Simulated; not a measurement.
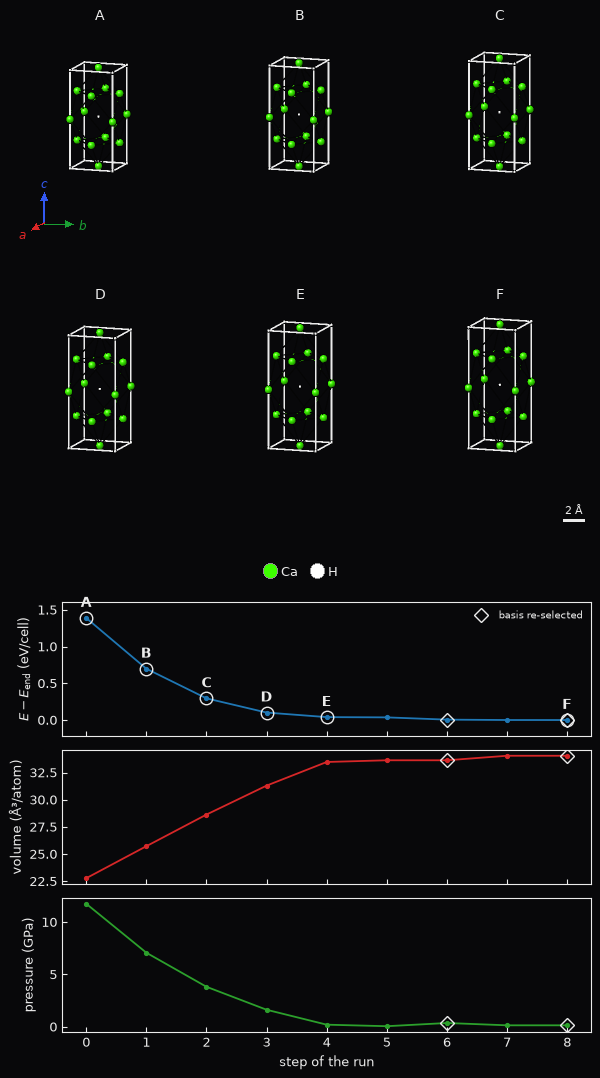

Frames of a relaxation of solid Ca3H (built on the TiAl3 (D0_22)_139 type) (coarse preliminary run), marked on the history of the run. A ball-and-stick model of the conventional cell (2 times the calculation's cell), seen slightly off an axis. Lengths and directions refer to the drawn axes.

Case: TiAl3 (D0_22) type (I4/mmm, No. 139).

Computed with DFT PBE, scalar-relativistic, plane waves, PAW.

Input
```yaml
crystal:
  lattice:
    - [-2.1683824204, 2.1683824204, 4.8436594325]
    - [2.1683824204, -2.1683824204, 4.8436594325]
    - [2.1683824204, 2.1683824204, -4.8436594325]
  atoms:
    - { symbol: Ca, position: [0.5, 0.5, 0.0] }
    - { symbol: Ca, position: [0.25, 0.75, 0.5] }
    - { symbol: Ca, position: [0.75, 0.25, 0.5] }
    - { symbol: H, position: [0.0, 0.0, 0.0] }
basis:
  ecutwfc: 420
kpoints:
  mp_grid: { grid: [6, 6, 6] }
hamiltonian:
  xc: pbe
scf:
  occupations: { method: gaussian, width: 0.1 }
  lower_state_search: "off"
output:
  forces: true
  stress: true
  eigenvalues: true
relax:
  adjacent_minimum: "off"
  f_tol: 0.04
  max_steps: 70
  cell: { stress_tol: 0.4 }
```

Run as
```bash
dft run input.yaml --threads 1 --pin off --max-ram 2560MiB --backend cpu --events-out ev --progress --plain --runs-dir out
```

**What happens along the run?**

No atom moves by more than 0.005 Å relative to the cell. Cell: a = b 4.337 → 4.778 Å (+10.2 %), c 9.687 → 11.928 Å (+23.1 %). Volume +49.5 %. Near-neighbour distances that change, for instance: Ca1–Ca2 3.251 → 3.821 Å, Ca2–Ca3 3.067 → 3.379 Å. The space group stays I4/mmm (No. 139). The energy falls by 1.389 eV per cell of the calculation in 6 accepted moves (8 points after the start). All forces vanish by symmetry, so only the cell relaxes. The pressure goes from 11.75 to 0.14 GPa. The SCF was repeated twice at an unchanged geometry on a basis and grid sized afresh for the cell, which shifted the energy by 30.8 meV per cell of the calculation at most. Cost: 36 s on 1 thread of Arm Neoverse V1 (shared host), peak memory 0.43 GiB. Energy changes below include the shifts from bases selected anew. From step 0 to 1: volume +12.9 %, energy −0.691 eV per cell of the calculation. From step 1 to 2: volume +11.3 %, energy −0.403 eV per cell of the calculation. From step 2 to 3: volume +9.3 %, energy −0.193 eV per cell of the calculation. From step 3 to 4: volume +6.9 %, energy −62.0 meV per cell of the calculation. From step 4 to 8: volume +1.7 %, energy −39.6 meV per cell of the calculation.
